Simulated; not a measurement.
The compound is NbAs (space group F-43m, No. 216), taken as the input geometry of an electronic-structure calculation (not necessarily at equilibrium); the starting structure was generated, so it need not be a known form of this composition.

```
Nb As
1.0
     5.74352    0.00000    0.00000
     0.00000    5.74352    0.00000
     0.00000    0.00000    5.74352
Nb As
4 4
Direct
  0.00000 0.00000 0.00000
  0.00000 0.50000 0.50000
  0.50000 0.00000 0.50000
  0.50000 0.50000 0.00000
  0.25000 0.25000 0.75000
  0.25000 0.75000 0.25000
  0.75000 0.25000 0.25000
  0.75000 0.75000 0.75000
```

Bonds are taken as As–Nb below 2.8 Å. Simplification: prune 0- and 1-connected atoms, fold 2-connected ones into links.

Derive the underlying net.

The result is a uninodal 4-connected, three-periodic net: Nb and As are 4-connected nodes. It is the dia net, known from diamond, zinc blende and cristobalite. It is a single net, without interpenetration.

```
     node  links  point symbol     coordination sequence
Nb and As      4           6^6  4 12 24 42 64 92 124 162
```

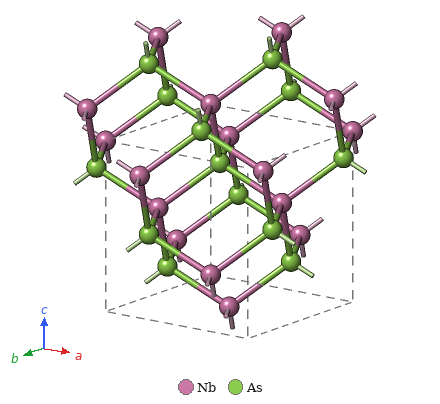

Nodes are coloured by element. Edges to nodes outside the piece are drawn as stubs.

Time and hardware: the PBEsol single point behind this (2 atoms in its input) took 8.7 s (wall time) on 4 threads (processor not recorded). The program was a development build.
